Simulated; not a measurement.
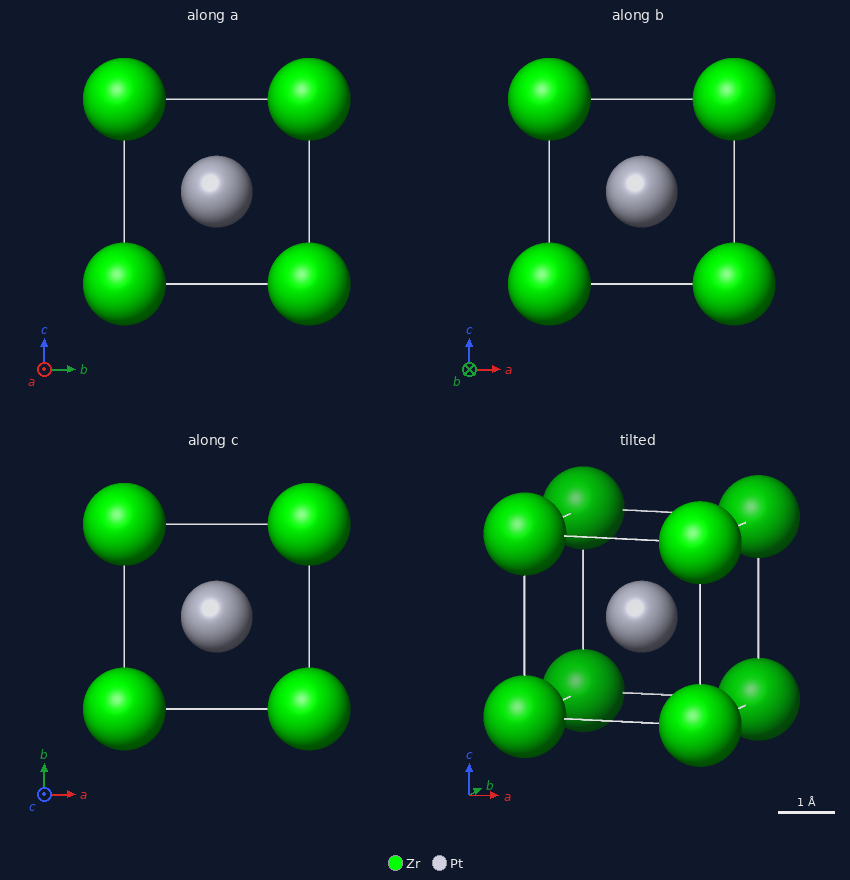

Spheres-only representation of a periodic structure, projected along the a axis, along the b axis, along the c axis and slightly off an axis. The wireframe shows the conventional unit cell.

Lattice parameters: a = 3.313 Å, b = 3.313 Å, c = 3.313 Å, α = 90.00°, β = 90.00°, γ = 90.00°. Put a along x and b in the xy plane.

**Write the structure as a POSCAR file.**

```
Zr Pt
1.0
     3.313    0.000    0.000
     0.000    3.313    0.000
     0.000    0.000    3.313
Zr Pt
1 1
Direct
  0.0000 0.0000 0.0000
  0.5000 0.5000 0.5000
```

Its origin is a structure type known for this compound. The cell was then set to another volume. The program was used for an electronic-structure calculation on it.

Timing: the PBEsol single point behind this (2 atoms in its input) took 1.4 s of wall time on 4 threads (processor not recorded). The program was a development build.
